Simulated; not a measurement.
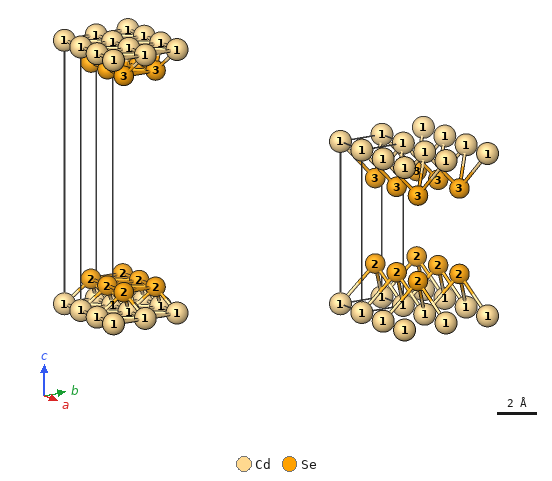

Two geometries of solid CdSe2 (built on the MoS2-187 type type), drawn at one scale. One is the start of a relaxation, the other its converged end. The picture is a ball-and-stick view of the cell of the calculation, repeated 3 × 2 × 1 with one cell outlined, seen slightly off an axis.

These are results of an electronic-structure code, DFT, PBEsol, plane waves, PAW, not measurements. (plane-wave cutoff 420 eV; k-point mesh 9 × 9 × 2; occupations fermi dirac; smearing width 0.03 eV; no spin polarisation; cell and atoms relaxed; force threshold 0.01 eV/Å; at most 120 steps)

> Which of the two is the end point?

The right one is the relaxed one. The largest moves relative to the cell, 1.25 Å, are those of Se2 and Se3. Se3 goes along −c. Cd stays in place. The volume changes by +5.2 %, with a = b 2.535 → 3.312 Å (+30.7 %), c 13.799 → 8.504 Å (−38.4 %). Among the contacts that change: Se2–Se3 2.470 → 4.026 Å, Cd1–Se2 1.915 → 2.777 Å, Cd1–Cd1 2.535 → 3.312 Å, Se2–Se2 2.535 → 3.312 Å. Among the angles between lasting bonds that change: Se2–Cd1–Se3 80.3° → 92.9°, Se2–Cd1–Se2 82.9° → 73.2°, Cd1–Se3–Cd1 82.9° → 73.2°. The space group stays P-6m2 (No. 187). The energy falls by 13124 meV per atom in 27 accepted moves (32 points after the start). Largest force component: 46 eV/Å at the start, 0.002 eV/Å at the end. Pressure: 231.53 GPa at the start and 0.01 GPa at the end. The line search rejected the trial steps at points 12, 19, 23 of the run, counted from 0. At 2 points the geometry stayed and the basis and grid were re-selected for the new cell (energy shift of 60.8 meV per atom at most each time). Cost: 93 s on 2 threads of Intel(R) Xeon(R) Processor @ 2.70GHz, on a shared host, peak memory 0.4 GiB.

Limits of the set-up: without a dispersion correction the spacing of layers or molecules that only dispersion holds together is unreliable.
